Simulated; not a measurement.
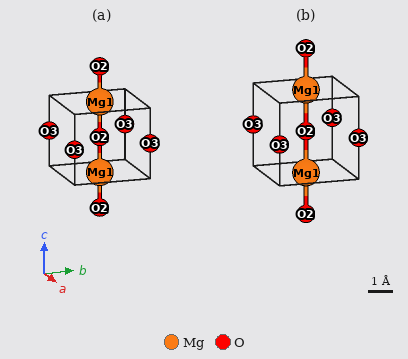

The structure of solid MgO$_{2}$ (a generated structure, set up in P4/mmm) (coarse preliminary run) before (left) and after (right) a relaxation, at one scale.

The picture is a ball-and-stick view of the cell of the calculation, seen slightly off an axis.

Theory: DFT PBE, scalar-relativistic, plane waves, PAW. (plane-wave cutoff 420 eV; k-point mesh 6 × 6 × 6; occupations gaussian; smearing width 0.1 eV; collinear spin; cell and atoms relaxed; force threshold 0.04 eV/Å; at most 70 steps)

What changed between the two?

Answer. No atom moves by more than 0.005 Å relative to the cell. Cell: a = b 3.390 → 3.538 Å (+4.4 %), c 3.097 → 3.632 Å (+17.3 %). Volume +27.7 %. Among the contacts that change: Mg1–O2 1.549 → 1.816 Å. The space group stays P4/mmm (No. 123). After 7 accepted moves (9 points after the start) the energy has fallen by 790 meV per atom. All forces vanish by symmetry, so only the cell relaxes. Pressure: 52.23 GPa at the start and 0.21 GPa at the end. The SCF was repeated twice at an unchanged geometry on a basis and grid sized afresh for the cell, which shifted the energy by 45.3 meV per atom at most. The run took 2.4 min on 1 thread of Intel(R) Xeon(R) Processor @ 2.50GHz (Skylake/Cascade Lake), with other jobs on the host, peak memory 0.34 GiB.

Limits of the set-up: without a dispersion correction the spacing of layers or molecules that only dispersion holds together is unreliable.
